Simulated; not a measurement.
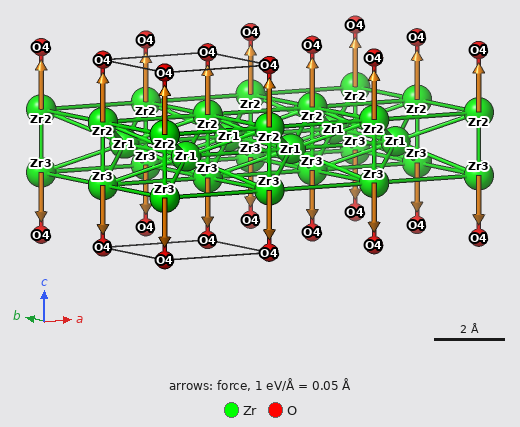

Starting geometry of solid Zr3O (a generated structure, set up in P4/mmm) (coarse preliminary run) with the computed forces as orange arrows. A ball-and-stick model of the cell of the calculation, repeated 3 × 2 × 1 with one cell outlined, seen from a free direction.

Computed with DFT PBE, scalar-relativistic, plane waves, PAW.

The input:
```yaml
crystal:
  lattice:
    - [3.51435411, 0.0, 0.0]
    - [0.0, 3.51435411, 0.0]
    - [0.0, 0.0, 5.46448243]
  atoms:
    - { symbol: Zr, position: [0.5, 0.5, 0.5] }
    - { symbol: Zr, position: [0.0, 0.0, 0.66767885] }
    - { symbol: Zr, position: [0.0, 0.0, 0.33232115] }
    - { symbol: O, position: [0.0, 0.0, 0.0] }
basis:
  ecutwfc: 420
kpoints:
  mp_grid: { grid: [6, 6, 4] }
hamiltonian:
  xc: pbe
scf:
  occupations: { method: gaussian, width: 0.1 }
  lower_state_search: "off"
output:
  forces: true
  stress: true
  eigenvalues: true
relax:
  adjacent_minimum: "off"
  f_tol: 0.04
  max_steps: 70
  cell: { stress_tol: 0.4 }
```

Command:
```bash
dft run input.yaml --threads 1 --pin off --max-ram 2560MiB --backend cpu --events-out ev --progress --plain --runs-dir out
```

Q: Is this structure relaxed? If not, where do the atoms go?

A: It isn't relaxed: the largest force vector, on Zr atoms, is 29.43 eV/Å. The atoms end up moving mostly along the starting forces (cosine between the two patterns 1.00). The largest moves relative to the cell, 0.83 Å, are those of Zr2 and Zr3. Zr2 goes along +c. O stays in place. The volume changes by +32.1 %, with a = b 3.514 → 3.265 Å (−7.1 %), c 5.464 → 8.367 Å (+53.1 %). Near-neighbour distances that change, for instance: Zr2–Zr3 1.833 → 4.465 Å, Zr1–Zr2 2.649 → 3.212 Å, Zr1–Zr1 3.514 → 3.265 Å, Zr2–O4 1.816 → 1.951 Å. Near contacts open: Zr2–Zr3 (1.83 → 4.47 Å). The space group stays P4/mmm (No. 123). The energy falls by 3421 meV per atom in 17 accepted moves (20 points after the start). Largest force component: 29 eV/Å at the start, 0.0051 eV/Å at the end. Pressure: 97.45 GPa at the start and 0.06 GPa at the end. The SCF was repeated 3 times at an unchanged geometry on a basis and grid sized afresh for the cell, which shifted the energy by 163 meV per atom at most. The run took 73 s on 1 thread of Arm Neoverse V2, on a shared host, peak memory 0.38 GiB.
